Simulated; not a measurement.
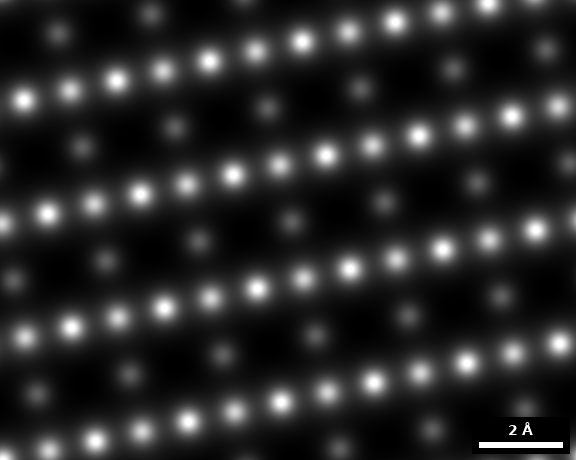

Projected-potential map of SrIrO3 (Pm-3m, No. 221) along [211]. Computed as the sum of neutral-atom potentials (tabulated electron scattering factors, B = 0.8 Å²) projected along the beam and smoothed by 0.25 Å; brighter is more positive. Structure: the geometry relaxed with the program, DFT, PAW plane waves, pbe; the starting structure was generated, so it need not be a known form of this composition.

Describe what the image shows.

The columns repeat on a rectangular net of 2.31 × 2.82 Å (plane group p2mm). The brightest columns hold 1 Ir per repeat; in falling brightness follow 1 Sr + 1 O (about 80 %), 2 O (about 35 %). Brightness is counted from the darkest point of the image. The closest visible columns (Ir and Sr + O) are 1.15 Å apart in projection. Along the beam the structure repeats every 9.78 Å (by the cell; the image doesn't show it).

What mean inner potential do neutral atoms give for this crystal?

About 23 V (the sum of the forward scattering factors over the cell volume; bonding usually lowers the true value).

Time and hardware: the run behind this (10 atoms in its input) took 2 min (wall time) on 2 threads of Arm Neoverse V1, with a peak memory of 0.56 GiB. Command: `dft run input.yaml --threads 2 --pin off --max-ram 4096MiB --backend cpu --events-out ev --progress --plain --runs-dir out`. The host was shared, so the time is rough. The program was a development build.
